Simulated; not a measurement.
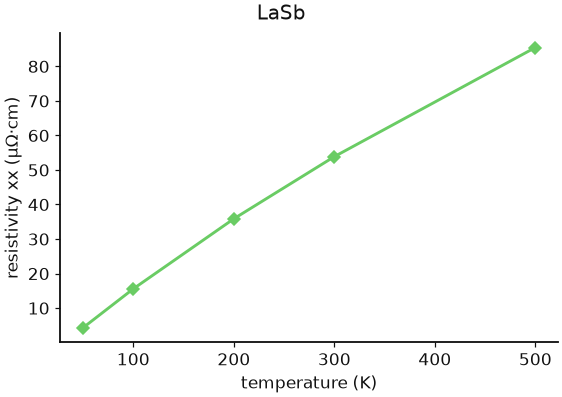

The picture above shows the resistivity xx against temperature for LaSb, space group Fm-3m (No. 225) (cell built by us, not taken from a database).

Structure:
```yaml
crystal:
  lattice:
    - [0.00000, 3.27451, 3.27451]
    - [3.27451, 0.00000, 3.27451]
    - [3.27451, 3.27451, 0.00000]
  atoms:
    - { symbol: La, position: [0.50000, 0.50000, 0.50000] }
    - { symbol: Sb, position: [0.00000, 0.00000, 0.00000] }
```

How it was computed, with an electronic-structure code: plane-wave density functional theory, PAW datasets, Methfessel-Paxton smearing 0.2 eV: resistivity and Hall coefficient from the Boltzmann equation with scattering by harmonic phonons alone, displaced supercell. Level: PBE, no spin polarisation.

PAW set soft_2; wave cutoff 420 eV; k mesh 10×10×10; supercell (2, 2, 2); fine mesh 20×20×20.

The resistivity zz equals the resistivity xx.

Q: How does the resistivity xx vary with temperature?

A: It rises from 4.3 μΩ·cm at temperature 50 K to 85.5 μΩ·cm at 500 K.

Q: What does the calculation give for the transport lambda xx?

A: 0.083.

Q: What does the calculation give for the transport lambda zz?

A: 0.083.

Q: What does the calculation give for the plasma energy xx?

A: 1.3 eV.

Caveats: no spin-orbit coupling, which matters for these elements; not converged in the fine mesh; small supercell, couplings not converged in it.

Timing: the PBE phonon run behind this took 70 s (wall time) on 8 threads of Intel Xeon Platinum 8259CL (Skylake/Cascade Lake), with a peak memory of 3.6 GiB. Command: `dft run input.yaml --threads 8 --pin off --max-ram 15360MiB --backend cpu --events-out ev --progress --plain --runs-dir out`. The host was shared with other jobs. The program was a development build.
